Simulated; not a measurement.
System: EuZn, space group Pm-3m (No. 221) (cell built by us, not taken from a database).

The given structure:
```yaml
crystal:
  lattice:
    - [3.80800, 0.00000, 0.00000]
    - [0.00000, 3.80800, 0.00000]
    - [0.00000, 0.00000, 3.80800]
  atoms:
    - { symbol: Eu, position: [0.00000, 0.00000, 0.00000] }
    - { symbol: Zn, position: [0.50000, 0.50000, 0.50000] }
```

Input of one of the runs behind the figure:
```
crystal:
  lattice:
    - [3.8079979286, 0.0, 0.0]
    - [0.0, 3.8079979286, 0.0]
    - [0.0, 0.0, 3.8079979286]
  atoms:
    - { symbol: Eu, position: [0.0, 0.0, 0.0] }
    - { symbol: Zn, position: [0.5, 0.5, 0.5] }
basis:
  ecutwfc: 420
  ecutrho_ratio: 4
kpoints:
  mp_grid: { grid: [8, 8, 8] }
hamiltonian:
  xc: pbe
  hubbard: { sites: [{ species: Eu, l: f, u_eff: 4.0 }] }
scf:
  occupations: { method: gaussian, width: 0.05 }
output:
  forces: true
  stress: true
  eigenvalues: true
  populations: true
  hubbard: { sites: [{ species: Eu, l: f }] }
```

Launched with:
```bash
dft run input.yaml --threads 4 --pin off --max-ram 9216MiB --backend cpu --events-out ev --progress --plain --runs-dir out
```

How it was computed, with an electronic-structure code: plane-wave density functional theory, PAW datasets, Gaussian smearing 0.05 eV: magnetic starts at the geometry given; energies counted from the first row's state on a like mesh; signs (u up, d down) over the magnetic atoms in order. Level: PBE+U, collinear spin. Hubbard U_eff: Eu 4 eV.

```json
{"setting": "PAW set", "value": "soft_2"}
{"setting": "wave cutoff", "value": "420 eV"}
{"setting": "k mesh of first row", "value": "8×8×8"}
```

Predict the energy relative to the first start of each magnetic start. The cases: ferromagnetic (signs u); no spin polarisation.

Among these starts the lowest is ferromagnetic (signs u); no spin polarisation is 4139 meV/atom higher.

```json
{"magnetic start": "ferromagnetic (signs u)", "energy relative to the first start (meV/atom)": "0", "largest moment (μB)": "6.935", "pressure (GPa)": "-0.27"}
{"magnetic start": "no spin polarisation", "energy relative to the first start (meV/atom)": "4139", "largest moment (μB)": "0.000", "pressure (GPa)": "-3.97"}
```

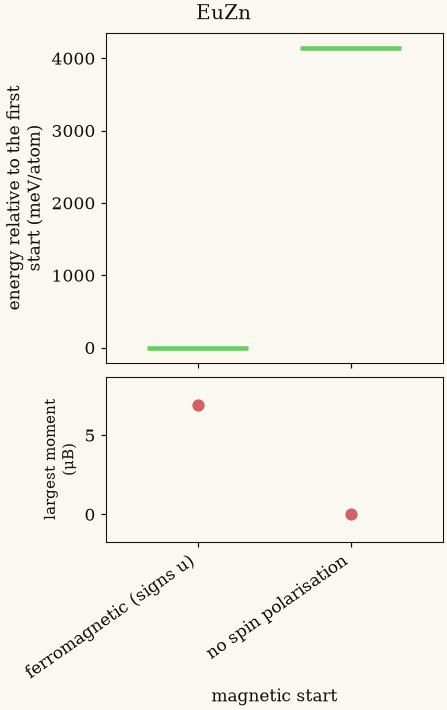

Time and hardware: of two of the runs behind this (PBE+U single point; inputs of 2 atoms), the shorter took 3.3 s of wall time and the longer 7.4 s, on 4 threads of Intel Xeon Platinum 8259CL (Skylake/Cascade Lake). The hosts were shared with other jobs. The program was a development build.
